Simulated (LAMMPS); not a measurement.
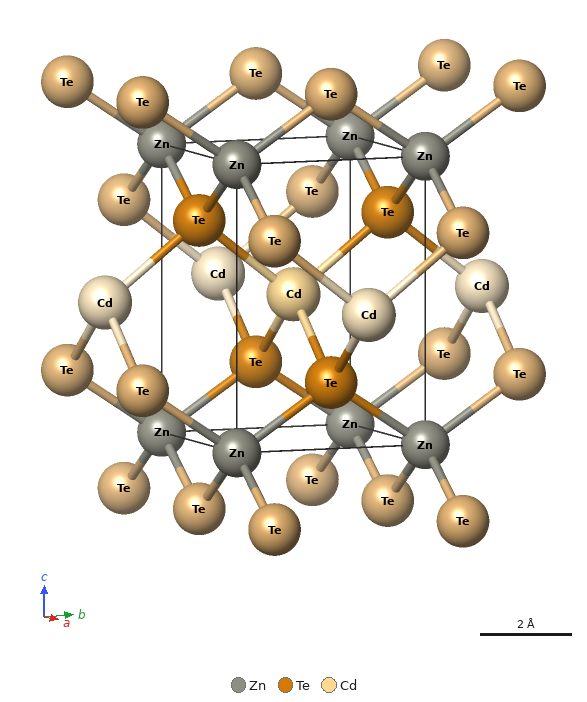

Figure 1. The structure as given in the input (ball-and-stick view of the cell of the calculation, seen slightly off an axis; neighbours outside the cell are drawn fainter). Near neighbours in the crystal (not all of them lie inside the picture): Zn has 4 Te at 2.67 Å; Te has 2 Cd at 2.82 Å and 2 Zn at 2.67 Å; Cd has 4 Te at 2.82 Å.

## ZnCdTe$_{2}$: geometry relaxation

ZnCdTe$_{2}$ (P-4m2, 4 atoms in the cell), computed with classical potential CdTeZnSeHgS0.sw (style sw) (LAMMPS 22 Jul 2025 update 4).

The structure was built on a prototype by a generator; it need not be a known phase. The geometry comes from this level: r2SCAN.

### Output
```
using 1 OpenMP thread(s) per MPI task
Reading data file ...
  triclinic box = (0 0 0) to (4.4640038 4.4640038 6.38205) with tilt (0 -0 0)
  1 by 1 by 1 MPI processor grid
  reading atoms ...
  4 atoms
  read_data CPU = 0.001 seconds
Neighbor list info ...
  max neighbors/atom: 2000, page size: 100000
  master list distance cutoff = 6.6320004
  ghost atom cutoff = 6.6320004
  binsize = 3.3160002, bins = 2 2 2
  1 neighbor lists, perpetual/occasional/extra = 1 0 0
  (1) pair sw, perpetual
      attributes: full, newton on
      pair build: full/bin/atomonly
      stencil: full/bin/3d
      bin: standard
Setting up cg style minimization ...
  Unit style    : metal
  Current step  : 0
WARNING: Energy due to 6 extra global DOFs will be included in minimizer energies
 (src/src/min.cpp:222)
Per MPI rank memory allocation (min/avg/max) = 4.082 | 4.082 | 4.082 Mbytes
   Step         PotEng         Press           Pxx            Pyy            Pzz            Pyz            Pxz            Pxy           Volume          Fmax
         0  -9.02560110 -10565.95532497 -9276.77816901 -9276.77925820 -13144.30854770 0.00002428 0.00000549 0.00001263 127.17721804 0.23313207
        10  -9.03775117 -1250.27607932 -323.08869319 -323.08880453 -3104.65074025 0.00002937 0.00000216 0.00000157 124.58653257 0.19999141
        20  -9.04242475 4.45093866 4.73751396 4.73747152 3.87783050 0.00000071 -0.00000130 -0.00000032 124.21357796 0.00004302
        24  -9.04242475 0.00010972 -0.00073892 -0.00075383 0.00182191 0.00000071 -0.00000069 0.00000007 124.21473122 0.00000002
Loop time of 0.000641815 on 1 procs for 24 steps with 4 atoms

100.0% CPU use with 1 MPI tasks x 1 OpenMP threads

Minimization stats:
  Stopping criterion = force tolerance
  Energy initial, next-to-last, final =
     -9.02560110432624  -9.04242475195858  -9.04242475195864
  Force two-norm initial, final = 1.5105614 1.6672494e-07
  Force max component initial, final = 1.0433661 1.4344647e-07
  Final line search alpha, max atom move = 1 1.4344647e-07
  Iterations, force evaluations = 24 32

MPI task timing breakdown:
Section |  min time  |  avg time  |  max time  |%varavg| %total
---------------------------------------------------------------
Pair    | 0.00035639 | 0.00035639 | 0.00035639 |   0.0 | 55.53
Neigh   | 0          | 0          | 0          |   0.0 |  0.00
Comm    | 2.3593e-05 | 2.3593e-05 | 2.3593e-05 |   0.0 |  3.68
Output  | 4.804e-05  | 4.804e-05  | 4.804e-05  |   0.0 |  7.49
Modify  | 0          | 0          | 0          |   0.0 |  0.00
Other   |            | 0.0002138  |            |       | 33.31

Nlocal:              4 ave           4 max           4 min
Histogram: 1 0 0 0 0 0 0 0 0 0
Nghost:            159 ave         159 max         159 min
Histogram: 1 0 0 0 0 0 0 0 0 0
Neighs:              0 ave           0 max           0 min
Histogram: 1 0 0 0 0 0 0 0 0 0
FullNghs:          136 ave         136 max         136 min
Histogram: 1 0 0 0 0 0 0 0 0 0

Total # of neighbors = 136
Ave neighs/atom = 34
Neighbor list builds = 0
Dangerous builds = 0
Setting up cg style minimization ...
  Unit style    : metal
  Current step  : 24
WARNING: Energy due to 6 extra global DOFs will be included in minimizer energies
 (src/src/min.cpp:222)
Per MPI rank memory allocation (min/avg/max) = 5.333 | 5.333 | 5.333 Mbytes
   Step         PotEng         Press           Pxx            Pyy            Pzz            Pyz            Pxz            Pxy           Volume          Fmax
        24  -9.04242475 0.00014385 -0.00069763 -0.00071244 0.00184163 -0.00002379 -0.00000314 0.00000820 124.21473122 0.00000001
        25  -9.04242475 -0.00031065 -0.00035496 -0.00031249 -0.00026449 0.00000383 0.00000874 0.00000465 124.21473138 0.00000000
Loop time of 7.4602e-05 on 1 procs for 1 steps with 4 atoms

100.5% CPU use with 1 MPI tasks x 1 OpenMP threads

Minimization stats:
  Stopping criterion = force tolerance
  Energy initial, next-to-last, final =
     -9.04242475190657  -9.04242475190657  -9.04242475190657
  Force two-norm initial, final = 1.6360837e-07 4.233954e-08
  Force max component initial, final = 1.4277961e-07 2.7519393e-08
  Final line search alpha, max atom move = 1 2.7519393e-08
  Iterations, force evaluations = 1 2

MPI task timing breakdown:
Section |  min time  |  avg time  |  max time  |%varavg| %total
---------------------------------------------------------------
Pair    | 3.561e-05  | 3.561e-05  | 3.561e-05  |   0.0 | 47.73
Neigh   | 0          | 0          | 0          |   0.0 |  0.00
Comm    | 2.62e-06   | 2.62e-06   | 2.62e-06   |   0.0 |  3.51
Output  | 0          | 0          | 0          |   0.0 |  0.00
Modify  | 0          | 0          | 0          |   0.0 |  0.00
Other   |            | 3.637e-05  |            |       | 48.75

Nlocal:              4 ave           4 max           4 min
Histogram: 1 0 0 0 0 0 0 0 0 0
Nghost:            159 ave         159 max         159 min
Histogram: 1 0 0 0 0 0 0 0 0 0
Neighs:              0 ave           0 max           0 min
Histogram: 1 0 0 0 0 0 0 0 0 0
FullNghs:          136 ave         136 max         136 min
Histogram: 1 0 0 0 0 0 0 0 0 0

Total # of neighbors = 136
Ave neighs/atom = 34
Neighbor list builds = 0
Dangerous builds = 0
WARNING: No fixes with time integration, atoms won't move
Setting up Verlet run ...
  Unit style    : metal
  Current step  : 25
  Time step     : 0.001
Per MPI rank memory allocation (min/avg/max) = 2.957 | 2.957 | 2.957 Mbytes
   Step         PotEng         Press           Pxx            Pyy            Pzz            Pyz            Pxz            Pxy           Volume          Fmax
        25  -9.04242475 -0.00031072 -0.00035496 -0.00031271 -0.00026449 0.00000383 0.00000874 0.00000465 124.21473138 0.00000000
Loop time of 1.811e-06 on 1 procs for 0 steps with 4 atoms

0.0% CPU use with 1 MPI tasks x 1 OpenMP threads

MPI task timing breakdown:
Section |  min time  |  avg time  |  max time  |%varavg| %total
---------------------------------------------------------------
Pair    | 0          | 0          | 0          |   0.0 |  0.00
Neigh   | 0          | 0          | 0          |   0.0 |  0.00
Comm    | 0          | 0          | 0          |   0.0 |  0.00
Output  | 0          | 0          | 0          |   0.0 |  0.00
Modify  | 0          | 0          | 0          |   0.0 |  0.00
Other   |            | 1.811e-06  |            |       |100.00

Nlocal:              4 ave           4 max           4 min
Histogram: 1 0 0 0 0 0 0 0 0 0
Nghost:            159 ave         159 max         159 min
Histogram: 1 0 0 0 0 0 0 0 0 0
Neighs:              0 ave           0 max           0 min
Histogram: 1 0 0 0 0 0 0 0 0 0
FullNghs:          136 ave         136 max         136 min
Histogram: 1 0 0 0 0 0 0 0 0 0

Total # of neighbors = 136
Ave neighs/atom = 34
Neighbor list builds = 0
Dangerous builds = 0
```

### Trajectory as extended XYZ (Å, eV, eV/Å), 5 frames, from step=0 to step=25
```
4
Lattice="4.4640 0.0000 0.0000 0.0000 4.4640 0.0000 0.0000 0.0000 6.3820" Properties=species:S:1:pos:R:3:forces:R:3 step=0 energy=-9.02560 pressure_GPa=-1.06
Zn    0.0000    0.0000    0.0000    0.0000   0.0000   0.0000
Te    0.0000    2.2320    1.4663    0.0000   0.0000   0.2331
Cd    2.2320    2.2320    3.1910    0.0000   0.0000   0.0000
Te    2.2320    0.0000    4.9157    0.0000   0.0000  -0.2331
4
Lattice="4.4406 0.0000 0.0000 0.0000 4.4406 0.0000 0.0000 0.0000 6.3182" Properties=species:S:1:pos:R:3:forces:R:3 step=10 energy=-9.03775 pressure_GPa=-0.12
Zn    0.0117    0.0117    0.0319    0.0000   0.0000   0.0000
Te    0.0117    2.2320    1.4874    0.0000   0.0000   0.2000
Cd    2.2320    2.2320    3.1910    0.0000   0.0000   0.0000
Te    2.2320    0.0117    4.8947    0.0000   0.0000  -0.2000
4
Lattice="4.4458 0.0000 0.0000 0.0000 4.4458 0.0000 0.0000 0.0000 6.2843" Properties=species:S:1:pos:R:3:forces:R:3 step=20 energy=-9.04242 pressure_GPa=0.00
Zn    0.0091    0.0091    0.0489    0.0000   0.0000   0.0000
Te    0.0091    2.2320    1.5167    0.0000   0.0000   0.0000
Cd    2.2320    2.2320    3.1910    0.0000   0.0000   0.0000
Te    2.2320    0.0091    4.8654    0.0000   0.0000   0.0000
4
Lattice="4.4459 0.0000 0.0000 0.0000 4.4459 0.0000 0.0000 0.0000 6.2844" Properties=species:S:1:pos:R:3:forces:R:3 step=24 energy=-9.04242 pressure_GPa=0.00
Zn    0.0091    0.0091    0.0488    0.0000   0.0000   0.0000
Te    0.0091    2.2320    1.5167    0.0000   0.0000   0.0000
Cd    2.2320    2.2320    3.1910    0.0000   0.0000   0.0000
Te    2.2320    0.0091    4.8654    0.0000   0.0000   0.0000
4
Lattice="4.4459 0.0000 0.0000 0.0000 4.4459 0.0000 0.0000 0.0000 6.2844" Properties=species:S:1:pos:R:3:forces:R:3 step=25 energy=-9.04242 pressure_GPa=-0.00
Zn    0.0091    0.0091    6.3332    0.0000   0.0000   0.0000
Te    4.4549    2.2320    1.5167    0.0000   0.0000   0.0000
Cd    2.2320    2.2320    3.1910    0.0000   0.0000   0.0000
Te    2.2320    4.4549    4.8654    0.0000   0.0000   0.0000
```

The run was set up as follows.

### Input
```
units metal
boundary p p p
atom_style atomic
read_data data.lmp
pair_style sw
pair_coeff * * CdTeZnSeHgS0.sw Zn Te Cd
thermo_style custom step pe press pxx pyy pzz pyz pxz pxy vol fmax
thermo_modify format float %.8f
dump 1 all custom 10 dump.lmp id type x y z fx fy fz
dump_modify 1 sort id format float %.8f
thermo 10
fix 1 all box/relax tri 0.0 vmax 0.001
min_style cg
minimize 0.0 1.0e-6 400 4000
minimize 0.0 1.0e-6 400 4000
unfix 1
undump 1
write_dump all custom end.lmp id type x y z modify sort id format float %.8f
run 0
```

### File data.lmp
```
crystal

4 atoms
3 atom types

0.0 4.46400384 xlo xhi
0.0 4.46400384 ylo yhi
0.0 6.38204999 zlo zhi
0.00000000 -0.00000000 0.00000000 xy xz yz

Masses

1 65.3800
2 127.6000
3 112.4140

Atoms

1 1 4.46400384 0.00000000 6.38204999
2 2 4.46400384 2.23200192 1.46634421
3 3 2.23200192 2.23200192 3.19102499
4 2 2.23200192 0.00000000 4.91570578
```

Command:
```bash
lmp -in in.lmp -log none -nocite
```

### Key numbers

```csv
quantity,value
outcome,converged
space group (tolerance 0.01 Å),P-4m2 (115)
potential energy,−9.0424 eV
pressure,0.00 GPa
final volume,124.21 Å³
final cell,"a = 4.446 Å, b = 4.446 Å, c = 6.284 Å, α = 90.00°, β = 90.00°, γ = 90.00°"
hardware,"1 thread of AMD EPYC (Zen 3), 64 GiB of memory available, shared host"
peak memory,0.024 GiB
```

Cost: the LAMMPS run behind this (4 atoms in its input) took 0.23 s of wall time on one thread of AMD EPYC 7R43 (Zen 3). The machine was shared with other jobs.
